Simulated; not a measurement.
NdC2

The calculation's input:

```
crystal:
  lattice:
    - [-1.9204497052, 1.9204497052, 3.2292411584]
    - [1.9204497052, -1.9204497052, 3.2292411584]
    - [1.9204497052, 1.9204497052, -3.2292411584]
  atoms:
    - { symbol: Nd, position: [0.0, 0.0, 0.0] }
    - { symbol: C, position: [0.6003184796, 0.6003184796, 0.0] }
    - { symbol: C, position: [0.3996815204, 0.3996815204, 0.0] }
basis:
  ecutwfc: 660
kpoints:
  mp_grid: { grid: [16, 16, 16] }
hamiltonian:
  xc: pbe
  pseudopotentials:
    kind: paw
    paw: { Nd: "pseudopotentials/pbe/nc/lanthanide_3plus/Nd.nc.paw" }
scf:
  occupations: { method: gaussian, width: 0.1 }
  n_extra_bands: 7
output:
  forces: true
  stress: true
  eigenvalues: true
  populations: true
  dos: { projected: true, de: 0.02, nscf_kmesh: { grid: [20, 20, 20] } }
  bader: false
  write_density: true
  write_potential: true
  elf: true
  volumetric_format: npy
```

Run with:

```sh
dft run input.yaml --threads 1 --pin off --max-ram 2560MiB --backend cpu --events-out ev --progress --plain --runs-dir out
```

Below, planes, directions and counts refer to the conventional cell (a = 3.84 Å, b = 3.84 Å, c = 6.46 Å, α = 90.00°, β = 90.00°, γ = 90.00°).

Space group I4/mmm; a structure generated by program, which may or may not match a known phase; computed without spin polarisation; no Hubbard U on the f states and no spin–orbit coupling.

Theory: DFT PBE, scalar-relativistic, plane waves, PAW; 4f electrons in the core of a trivalent norm-conserving potential.

Q: What can the converged valence pseudo-density and electron localisation function tell about the bonding?

A: C–C (1.30 Å): ρ is about 2.5 e/Å³ halfway; the ELF peaks at about 0.90 between the atoms.
Nd–C (2.58 Å): ρ at the midpoint is about 0.32 e/Å³; the ELF is about 0.15 at the midpoint; no localised pair shows between them.
Nd–C (2.79 Å): ρ is about 0.21 e/Å³ halfway; the ELF peaks at about 0.70 in the valence shell of C, 0.7 Å from its nucleus, and drops to about 0.10 between the two atoms; no localised pair shows between them.

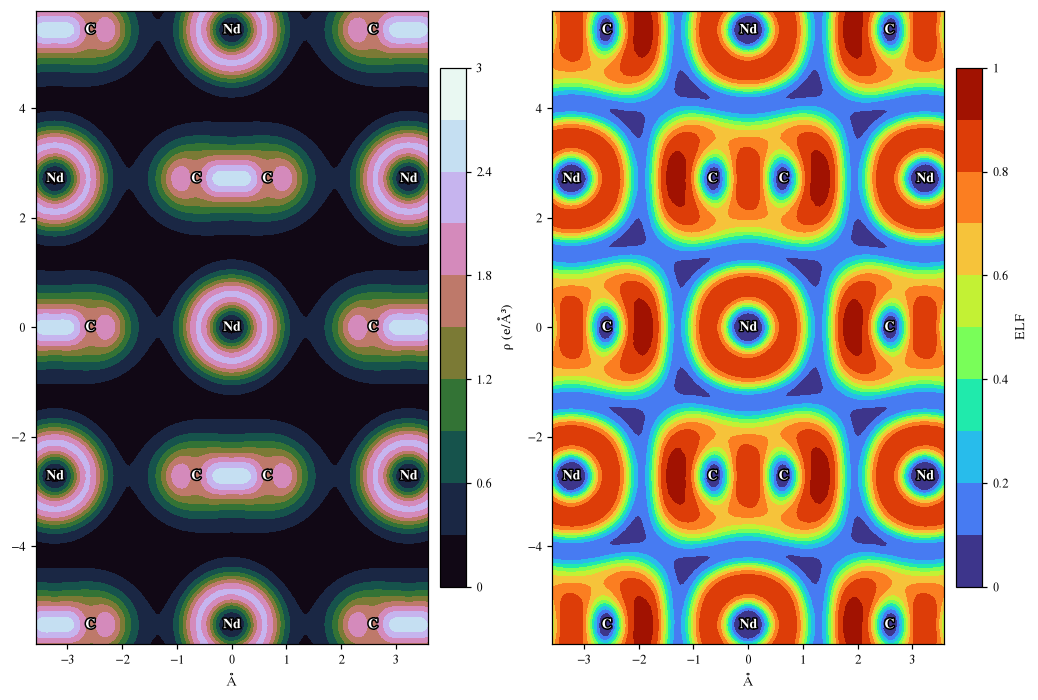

Computed valence pseudo-density and electron localisation function on the (11̄0) plane of the conventional cell, in this order. 

Run time: the PBE single point behind this (3 atoms in its input) took 66 s of wall time on one thread of Arm Neoverse V2, with a peak memory of 0.86 GiB. The host was shared, so the time is rough. The program was a development build.
